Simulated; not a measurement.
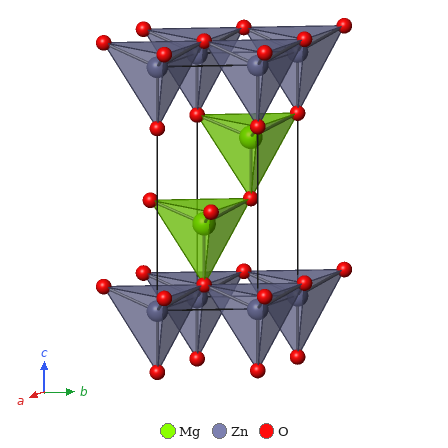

System: Mg₂ZnO₃, space group P3m1 (No. 156) (cell built by us, not taken from a database). The picture shows the conventional cell.

Input file:
```
crystal:
  lattice:
    - [3.2663102411, 2.9e-09, 0.0]
    - [-1.6331551231, 2.828707644, 0.0]
    - [0.0, 0.0, 7.9619436253]
  atoms:
    - { symbol: Mg, position: [0.6666666667, 0.3333333333, 0.3347800551] }
    - { symbol: Mg, position: [0.3333333333, 0.6666666667, 0.6687536518] }
    - { symbol: Zn, position: [0.0, 0.0, -0.0025109625] }
    - { symbol: O, position: [0.6666666667, 0.3333333333, 0.0844342054] }
    - { symbol: O, position: [0.3333333333, 0.6666666667, 0.4176511174] }
    - { symbol: O, position: [0.0, 0.0, 0.7468919329] }
basis:
  ecutwfc: 420
kpoints:
  mp_grid: { grid: [12, 12, 4] }
hamiltonian:
  xc: pbe
scf:
  occupations: { method: fixed }
output:
  eigenvalues: true
phonons:
  method: dfpt
  dielectric: true
  rigid_motions: translations
  eigenvectors: true
```

Run as:
```bash
dft run input.yaml --threads 1 --pin off --max-ram 2560MiB --backend cpu --events-out ev --progress --plain --runs-dir out
```

Method: optical phonons of an insulator on the approach to the zone centre along x, y and z with the field of polar modes, imaginary frequencies are negative; plane waves with PAW datasets. Level: PBE, no spin polarisation.

wave cutoff 420 eV; k mesh 12×12×4; occupations fixed; pressure 0 GPa.

What does the calculation give for the polar optical modes, transverse and longitudinal, for each direction of approach to the zone centre?

Along x the polar lines lie at 361.8, 400.7, 447.3, 478.6, 501.3, 551.4, 635.8 cm⁻¹; along y the polar lines lie at 361.8, 400.7, 447.3, 478.6, 501.3, 551.4, 635.8 cm⁻¹; along z the polar lines lie at 361.8, 478.6, 501.3, 532.9, 648.9 cm⁻¹ (lines above 2 % of the strongest).

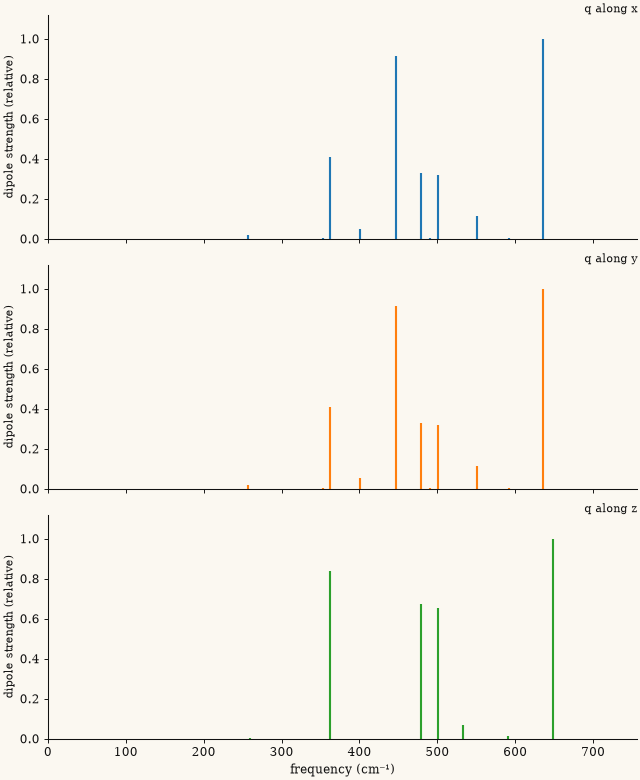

Each panel is scaled to its strongest line.

The PBE phonon run behind this took 6.4 min on one thread of Intel Xeon 6975P-C (Granite Rapids), with a peak memory of 1.7 GiB. The host was shared, so the time is rough. The program was a development build.
